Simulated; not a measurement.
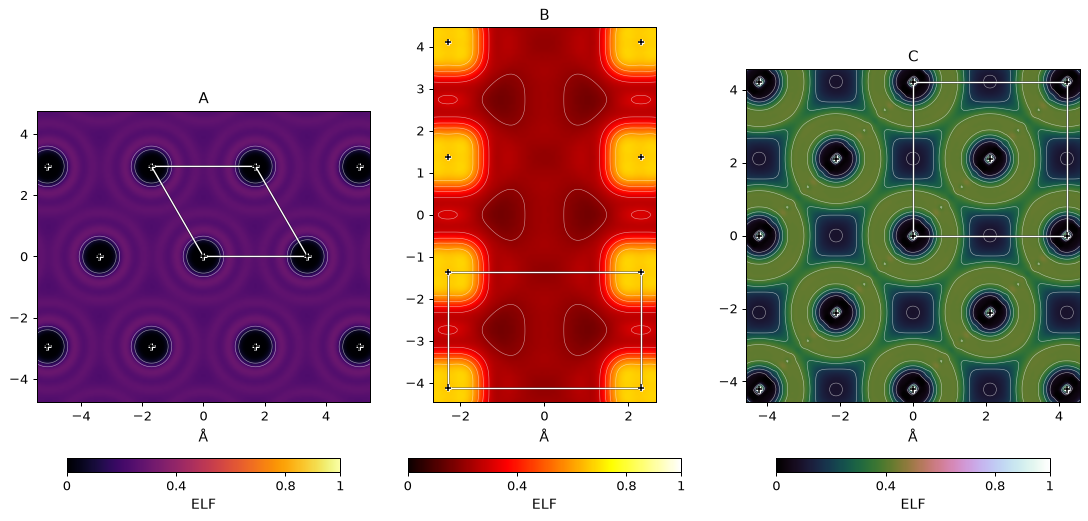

The electron localisation function of 3 systems, each on a plane through atoms (crosses mark nuclei in the plane).

Theory: DFT, PBE, plane waves (420 eV) with PAW, scalar-relativistic.

System 1: Pt, the (100) plane of the conventional cell. Space group P6/mmm; set up as Pt, omega (AlB2-type); a generated structure, not necessarily the stable one; changed on purpose from its base cell (volume × 1.04); computed pressure about −8 GPa in this cell.

```cif
data_structure
_symmetry_space_group_name_H-M 'P 1'
_symmetry_Int_Tables_number 1
_cell_length_a 4.5937
_cell_length_b 4.5937
_cell_length_c 2.7385
_cell_angle_alpha 90.000
_cell_angle_beta 90.000
_cell_angle_gamma 120.000
_cell_volume 50.05
loop_
_atom_site_label
_atom_site_type_symbol
_atom_site_fract_x
_atom_site_fract_y
_atom_site_fract_z
_atom_site_occupancy
Pt1 Pt 0.00000 0.00000 0.00000 1
Pt2 Pt 0.33333 0.66667 0.50000 1
Pt3 Pt 0.66667 0.33333 0.50000 1
```

System 2: Ge, the (100) plane of the conventional cell. Space group Fm-3m; set up as Ge, fcc; a generated structure, not necessarily the stable one; changed on purpose from its base cell (volume × 0.96); computed pressure about 3 GPa in this cell.

```cif
data_structure
_symmetry_space_group_name_H-M 'P 1'
_symmetry_Int_Tables_number 1
_cell_length_a 4.2192
_cell_length_b 4.2192
_cell_length_c 4.2192
_cell_angle_alpha 90.000
_cell_angle_beta 90.000
_cell_angle_gamma 90.000
_cell_volume 75.11
loop_
_atom_site_label
_atom_site_type_symbol
_atom_site_fract_x
_atom_site_fract_y
_atom_site_fract_z
_atom_site_occupancy
Ge1 Ge 0.00000 0.00000 0.00000 1
Ge2 Ge 0.50000 0.50000 0.00000 1
Ge3 Ge 0.50000 0.00000 0.50000 1
Ge4 Ge 0.00000 0.50000 0.50000 1
```

System 3: In, the (001) plane of the conventional cell. Space group P6₃/mmc; set up as In, dhcp; a generated structure, not necessarily the stable one; a base cell at its own volume.

Which map belongs to which system?

Answer. Panel A is system 3, In: the plane holds In. In–In (3.40 Å): the ELF is about 0.25 at the midpoint: no shared electron pair shows on this line. Panel B is system 1, Pt: the plane holds Pt. Pt–Pt (2.74 Å): the ELF is about 0.30 at the midpoint; no localised pair shows between them. Panel C is system 2, Ge: the plane holds Ge. Ge–Ge (2.98 Å): the ELF is about 0.30 at the midpoint.

Timing: 3 timed runs behind this (PBE equation of state) took 2.6 to 23 s of wall time each, on one thread of Intel Xeon Platinum 8259CL (Skylake/Cascade Lake). Launch command: `dft run input.yaml --threads 1 --pin off --max-ram 3584MiB --backend cpu --events-out ev --progress --plain --runs-dir out`. The hosts were shared, and the program was a development build.
